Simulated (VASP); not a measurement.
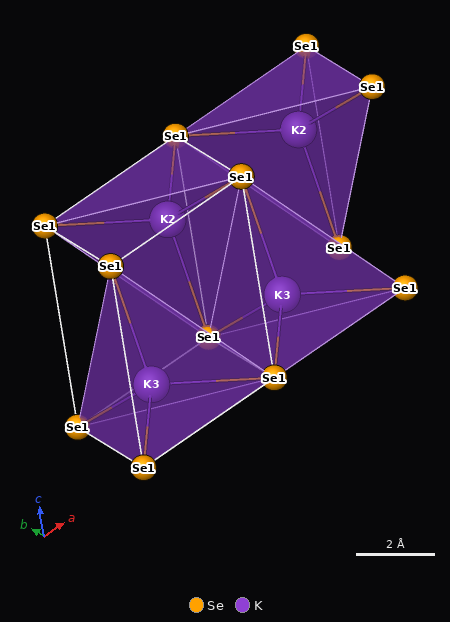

Figure 1. The input geometry of run 1 (polyhedral view of the reduced cell, repeated 2 × 1 × 1, seen slightly off an axis; polyhedra are completed across the faces of the cell; atoms are numbered from 1 in the order of the input). An atom can appear more than once, as a periodic image.

# Mending a single-point calculation on K₂Se

System: K₂Se (R-3m, 3 atoms in the cell).
Method of run 1: DFT, plane waves, PAW, settings varied from a PBE run (VASP 6.6.1).

The structure was built on a prototype by a generator. Some settings of this run were made unusual or wrong on purpose. The geometry comes from this level: r2SCAN (a point of a series of strains). 

INCAR, run 1:
```
ENCUT = 520.000000
EDIFF = 1.00e-07
GGA = PE
PREC = Accurate
IBRION = -1
ISIF = 2
NBANDS = 19
NSW = 0
LASPH = .TRUE.
LCHARG = .FALSE.
LWAVE = .FALSE.
LREAL = .FALSE.
NELM = 99
ISMEAR = 2
SIGMA = 0.8
```

KPOINTS, run 1:
```
KPOINTS created by Atomic Simulation Environment
0
Gamma
6 6 6
0 0 0
```

POSCAR, run 1:
```
Se K
 1.0000000000000000
     0.0384049854000000    3.8789035205000002    3.8789035205000002
     3.8789035205000002    0.0384049854000000    3.8789035205000002
     3.8789035205000002    3.8789035205000002    0.0384049854000000
 Se  K
   1   2
Cartesian
  0.0000000000000000  0.0000000000000000 -0.0000000000000000
  1.9425437919373709  1.9425437919373709  1.9425437919373705
  5.8536682344626279  5.8536682344626279  5.8536682344626270
```

Launched with:
```bash
mpirun -np 1 vasp_std
```

Hardware: 1 CPU thread, shared host.

OSZICAR and lines of OUTCAR (run 1):
```
N       E                     dE             d eps       ncg     rms          rms(c)
DAV:   1     0.152139537199E+03    0.15214E+03   -0.10801E+04  1216   0.109E+03
DAV:   2     0.244010015328E+01   -0.14970E+03   -0.14511E+03  1344   0.296E+02
DAV:   3    -0.953414397076E+01   -0.11974E+02   -0.12045E+02  2123   0.648E+01
DAV:   4    -0.985262961688E+01   -0.31849E+00   -0.31809E+00  1741   0.986E+00
DAV:   5    -0.986586143969E+01   -0.13232E-01   -0.13231E-01  1892   0.129E+00    0.469E+00
DAV:   6    -0.889531753788E+01    0.97054E+00   -0.22569E+00  1579   0.544E+00    0.383E+00
DAV:   7    -0.880189120571E+01    0.93426E-01   -0.92189E-01  1618   0.285E+00    0.244E+00
DAV:   8    -0.882958120861E+01   -0.27690E-01   -0.20296E-01  1382   0.174E+00    0.696E-01
DAV:   9    -0.881943550445E+01    0.10146E-01   -0.56368E-02  1426   0.674E-01    0.293E-01
DAV:  10    -0.882371493386E+01   -0.42794E-02   -0.74410E-03  1360   0.313E-01    0.859E-02
DAV:  11    -0.882386683942E+01   -0.15191E-03   -0.28102E-03  1538   0.161E-01    0.554E-02
DAV:  12    -0.882409949561E+01   -0.23266E-03   -0.82257E-04  1364   0.857E-02    0.299E-02
DAV:  13    -0.882406851976E+01    0.30976E-04   -0.38092E-04  1600   0.538E-02    0.956E-03
DAV:  14    -0.882406940791E+01   -0.88815E-06   -0.97153E-06  1595   0.145E-02    0.349E-03
DAV:  15    -0.882406992319E+01   -0.51528E-06   -0.27707E-06  1224   0.552E-03    0.298E-03
DAV:  16    -0.882406988354E+01    0.39649E-07   -0.29797E-07  1263   0.183E-03
   1 F= -.88240699E+01 E0= -.88584524E+01  d E =0.137530E+00
[... from OUTCAR:]
   NELECT =      24.0000    total number of electrons
 E-fermi :  -0.3117
  free  energy   TOTEN  =        -8.8240698835 eV
  energy  without entropy=       -8.9615998397  energy(sigma->0) =       -8.85845237
```

**What should be changed in this input?**

Some settings of this run were drawn to be unusual or wrong (NELM = 99; ISMEAR = 2; SIGMA = 0.8). It converged; results that depend on the unusual settings are not reference values.

A run of the same system that converges differs from this input as follows (lines with − go, lines with + come):
```diff
+SIGMA = 0.020000
+ISMEAR = -1
+NELM = 120
-NELM = 99
-ISMEAR = 2
-SIGMA = 0.8
```

OSZICAR and lines of OUTCAR (run 2):
```
N       E                     dE             d eps       ncg     rms          rms(c)
DAV:   1     0.152161186756E+03    0.15216E+03   -0.10801E+04  1216   0.109E+03
DAV:   2     0.244121057057E+01   -0.14972E+03   -0.14533E+03  1344   0.296E+02
DAV:   3    -0.964568210591E+01   -0.12087E+02   -0.12045E+02  2123   0.648E+01
DAV:   4    -0.996233357713E+01   -0.31665E+00   -0.31645E+00  1741   0.985E+00
DAV:   5    -0.997552669765E+01   -0.13193E-01   -0.13192E-01  1892   0.128E+00    0.474E+00
DAV:   6    -0.898898197649E+01    0.98654E+00   -0.22732E+00  1576   0.547E+00    0.388E+00
DAV:   7    -0.889265706763E+01    0.96325E-01   -0.94045E-01  1602   0.288E+00    0.247E+00
[...]
       N       E                     dE             ncg
DAV:   1     0.652387343262E+03   -0.46986E+04      266
DAV:   2    -0.347957228880E+03   -0.10003E+04      284
DAV:   3    -0.432580325095E+03   -0.84623E+02      492
DAV:   4    -0.435099889477E+03   -0.25196E+01      388
DAV:   5    -0.435213496805E+03   -0.11361E+00      441
DAV:   6    -0.435214533188E+03   -0.10364E-02      390
DAV:   7    -0.435214560863E+03   -0.27675E-04      452
DAV:   8    -0.435214561780E+03   -0.91737E-06      390
DAV:   9    -0.435214561816E+03   -0.36190E-07      324
[... from OUTCAR:]
   NELECT =      24.0000    total number of electrons
 E-fermi :  -0.2126
  free  energy   TOTEN  =        -8.9155957356 eV
  energy  without entropy=       -8.9155957356  energy(sigma->0) =       -8.91559574
```

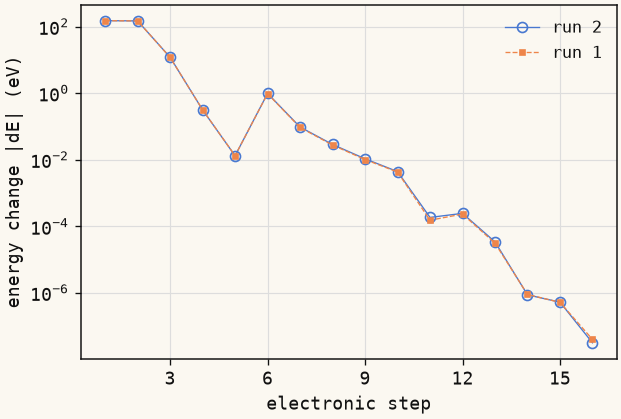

Figure 2. Convergence of the two runs: energy change |dE| against the electronic step. Run 2 takes 16 steps in all, and run 1 takes 16.

The two runs side by side:

```csv
quantity,run 1,run 2
outcome,converged,converged
free energy per atom (eV),−2.9414,−2.9719
"energy per atom, smearing taken to zero (eV)",−2.9528,−2.9719
gap on the mesh (eV),2.11,2.10
pressure (GPa),0.15,0.21
largest force (eV/Å),0.000,0.001
SCF iterations,16,16
irreducible k-points,32,32
```

The energy of run 2 (smearing taken to zero) is 19.0 meV per atom lower, which comes mainly from the change of smearing; a solver setting shouldn't move a converged energy. The number of SCF iterations is the same.

Time and hardware: of two timed runs behind this (inputs of 3 atoms), the shorter took 76 s of wall time and the longer 1.7 min, on one MPI rank of Intel Xeon Platinum 8488C. Among them: PBE single point, 1.7 min. The machines were shared with other jobs, which can slow a run.
